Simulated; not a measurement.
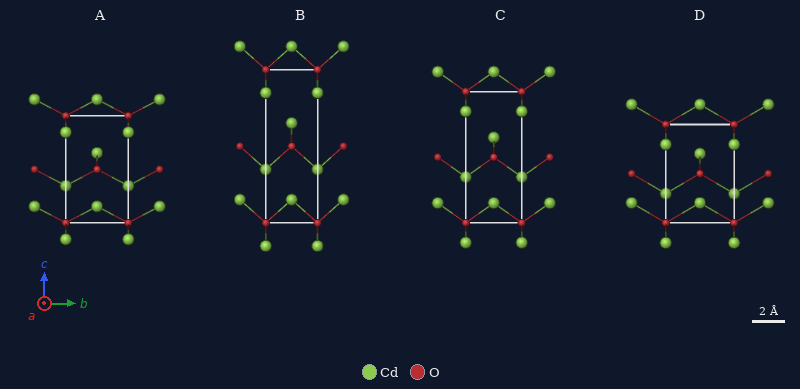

4 geometries from one relaxation of solid Cd₂O (built on the tetragonal zirconia_137 type) (coarse preliminary run), in shuffled order. Style: ball-and-stick. Shown: the cell of the calculation, along the a axis.

Case: anti-tetragonal zirconia type (P4_2/nmc, No. 137).

The calculation used an electronic-structure code, DFT r2SCAN, scalar-relativistic, plane waves, PAW. Set-up: plane-wave cutoff 500 eV; k-point mesh 4 × 4 × 4; occupations gaussian; smearing width 0.1 eV; no spin polarisation; cell and atoms relaxed; force threshold 0.04 eV/Å; at most 70 steps.

Order the frames from highest to lowest energy.

D, A, C, B. They are steps 0, 5, 10, 20, at +401 meV per atom, +250 meV per atom, +119 meV per atom relative to the last. The energy falls by 401 meV per atom in 17 accepted moves (20 points after the start). The largest force component goes from 0.3 to 0.0027 eV/Å. Pressure: −8.65 GPa at the start and 0.11 GPa at the end. The line search rejected the trial step at point 12 of the run, counted from 0. At 2 points the geometry stayed and the basis and grid were re-selected for the new cell (energy shift of 38.0 meV per atom at most each time). The largest moves relative to the cell, 0.50 Å, are those of Cd atoms. O stays in place. The volume changes by −10.7 %, with a = b 4.345 → 3.291 Å (−24.2 %), c 6.255 → 9.738 Å (+55.7 %). Some distances before and after: Cd–O 2.516 → 2.208 Å. Bond angles that change, for instance: O–Cd–O 119.4° → 96.3°, Cd–O–Cd 119.4° → 96.3°, Cd–O–Cd 104.8° → 116.4°. The space group stays P4_2/nmc (No. 137).

Timing: the r2SCAN cell relaxation behind this (6 atoms in its input) took 9.6 min of wall time on one thread (processor not recorded). Launch command: `dft run input.yaml --threads 1 --pin off --max-ram 2560MiB --backend cpu --events-out ev --progress --plain --runs-dir out`. The program was a development build.
